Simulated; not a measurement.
# K2TiCl6: what the fields show

```yaml
crystal:
  lattice:
    - [-0.02795, 4.77767, 4.91387]
    - [-4.86679, -4.83355, 0.08384]
    - [4.94630, -4.91305, 0.10744]
  atoms:
    - { symbol: Cl, position: [0.99557, 0.75104, 0.23407] }
    - { symbol: Cl, position: [0.98583, 0.75009, 0.75149] }
    - { symbol: Cl, position: [0.99712, 0.24072, 0.75609] }
    - { symbol: Cl, position: [0.99689, 0.23281, 0.24069] }
    - { symbol: Cl, position: [0.47483, 0.23466, 0.23615] }
    - { symbol: Cl, position: [0.52175, 0.75984, 0.75815] }
    - { symbol: K, position: [0.49585, 0.75286, 0.25075] }
    - { symbol: K, position: [0.50874, 0.25744, 0.75516] }
    - { symbol: Ti, position: [0.99541, 0.99167, 0.99892] }
```

Space group P1; a generated structure, not necessarily the stable one; not relaxed (largest force 0.5 eV/Å); computed without spin polarisation; Hubbard U of 4.86 eV on Ti d only.

Method: DFT, PAW plane waves, PBEsol+U.

Core electrons are frozen (PAW), and the valence fields are smoothed inside the atomic spheres.

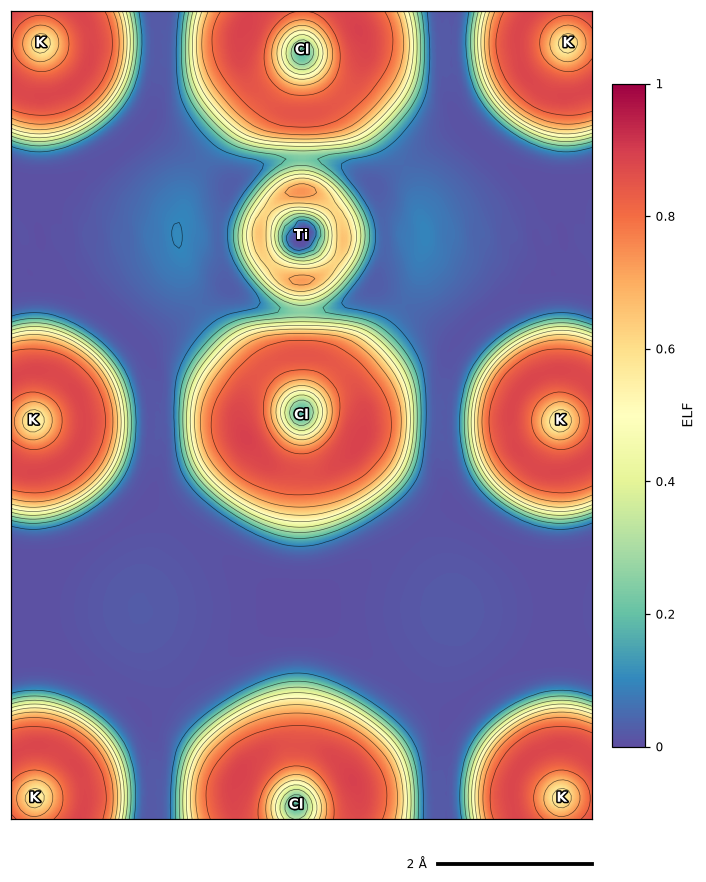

Figure 1. ELF on the (011) plane of the conventional cell.

Read the bonding off the picture.

Answer. The plane passes through Cl, K and Ti nuclei. Ti–Cl (2.33 Å): the ELF peaks at about 0.85 in the valence shell of Cl, 0.8 Å from its nucleus, and is about 0.50 at the midpoint. K–Cl (3.37 Å): the ELF is about 0.05 at the midpoint; an ionic contact with no shared pair. Ti–Cl (2.41 Å): the ELF peaks at about 0.85 in the valence shell of Cl, 0.8 Å from its nucleus, and is about 0.50 at the midpoint. K–Cl (3.46 Å): the ELF is about 0.05 at the midpoint: a largely ionic contact. K–Cl (3.49 Å): the ELF is about 0.05 at the midpoint: an ionic contact with no shared pair. The features right at K and Ti lie inside the PAW spheres, where the map follows smoothed inner orbitals and isn't to be read closely.

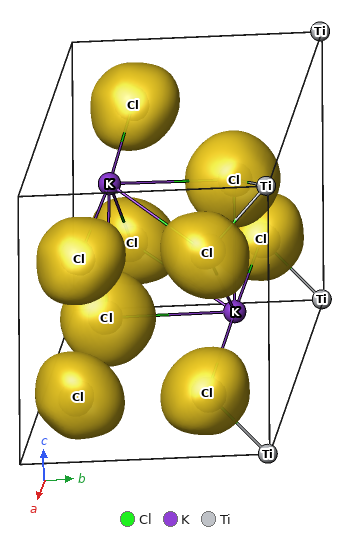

Figure 2. Isosurface of the electron localisation function at 0.75 (yellow), seen at an oblique angle. Core shells are left out. Sticks mark near contacts.

Describe the localisation domains.

Answer. The surface consists of six regions wrapped around Cl (the valence shell of each), counted in one cell of 9 atoms. Any copies at cell faces, edges or corners count once.

Does the calculation make it a metal, or give it a gap?

Answer. It is gapped, with a Kohn–Sham gap of 2.5 eV on the k-point mesh (the band edges may lie off the mesh, which would make the gap smaller).

Cost: the run behind this (9 atoms in its input) took 23 s of wall time on one thread (processor not recorded). The program was a development build.
